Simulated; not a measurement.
**SnGe: density, localisation and related maps**

```
CELL_PARAMETERS angstrom
0.00000 -3.06559 3.06559
-3.06559 3.06559 0.00000
-6.25380 -6.25380 -6.25380
ATOMIC_POSITIONS crystal
Sn 0.00000 0.00000 0.99905
Sn 0.33333 0.66667 0.66572
Sn 0.66667 0.33333 0.33238
Ge 0.00000 0.00000 0.75095
Ge 0.33333 0.66667 0.41762
Ge 0.66667 0.33333 0.08428
```

Space group R3m; started from the zincblende prototype, which need not be the ambient phase; changed on purpose from its base cell (shear 111 strain +2.0%).

Method: DFT, PBE, plane waves, PAW.

In a PAW calculation such maps are meaningful between the atoms, not at the nuclei.

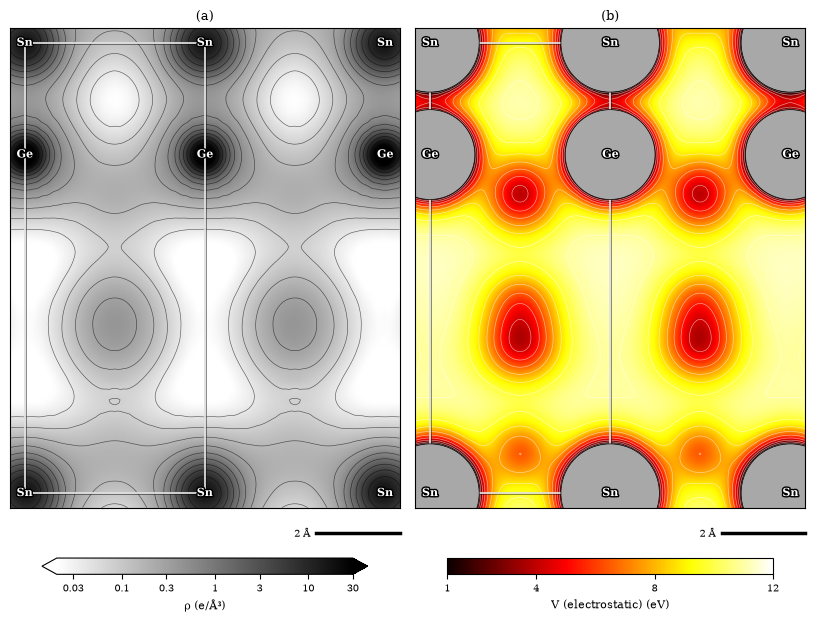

Figure 1. (a) valence pseudo-density; (b) electrostatic potential (local pseudopotential plus Hartree) felt by an electron on the (100) plane of the conventional cell. Grey discs cover the atomic cores in the potential map.

> Describe what can be read from this map.

The section cuts through Sn and Ge sites.
Sn–Ge (2.69 Å): ρ is about 0.39 e/Å³ halfway.
Between the atoms the lowest density in this plane is 0.01 e/Å³.
Outside the cores the potential energy rises away from the atoms and is highest about 2.7 Å from the nearest atoms; its zero is arbitrary.

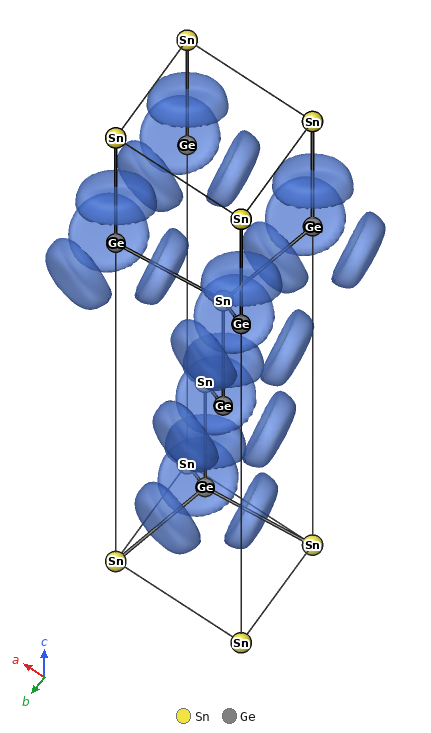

Figure 2. Isosurface of the ELF at 0.55 (blue), seen at an oblique angle. Core shells and regions of very low density are left out. Sticks mark near contacts.

> Describe the localisation domains.

The ELF exceeds this value in twelve regions between bonded Ge–Sn atoms (shared pairs), counted in one cell of 6 atoms. Regions shared between cells count once. Along the contacts the grid gives the following. Sn–Ge (2.67 Å): the ELF peaks at about 0.70 between the atoms.

Cost: the PBE single point behind this (2 atoms in its input) took 4.5 s of wall time on 2 threads (processor not recorded). Launch command: `dft run input.yaml --threads 2 --pin off --max-ram 2211MiB --backend cpu --events-out ev --progress --plain --runs-dir out`. The program was a development build.
